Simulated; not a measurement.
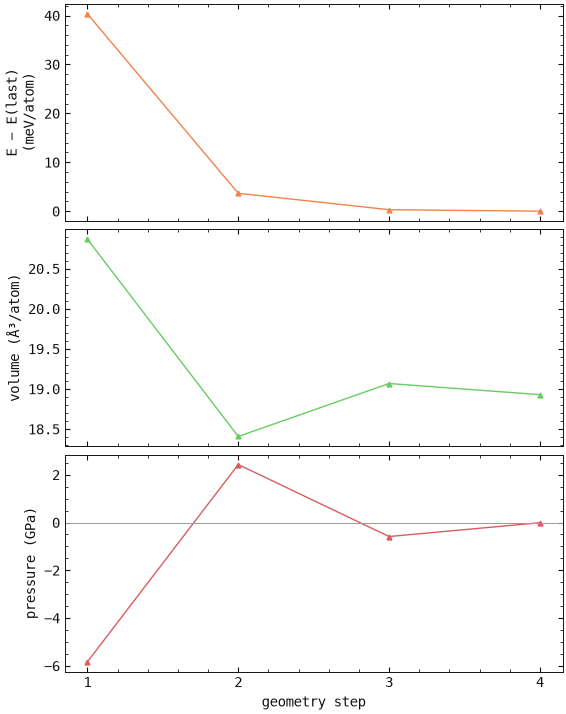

History of a geometry optimisation. Al$_{2}$Au (F-43m, 3 atoms in the cell); DFT PBE, scalar-relativistic, plane waves, PAW; cutoff 420 eV, 6×6×6 k-mesh, Gaussian smearing of 0.1 eV. Atoms and cell relax. A closing SCF on a freshly chosen basis isn't drawn.

The optimisation met its thresholds at geometry 4, counting the start as the first. The energy fell by about 40 meV/atom from the first step to the last. All forces vanish by symmetry, so only the cell moves. The volume shrinks from 20.9 to 18.9 Å³ per atom (−9 %), overshooting to 18.4 at step 2, as the pressure goes from −5.8 GPa to about 0 GPa.

Cost: the PBE cell relaxation behind this (3 atoms in its input) took 12 s (wall time) on one thread of Intel Xeon Platinum 8375C (Ice Lake), with a peak memory of 0.38 GiB. The host was shared, and the program was a development build.
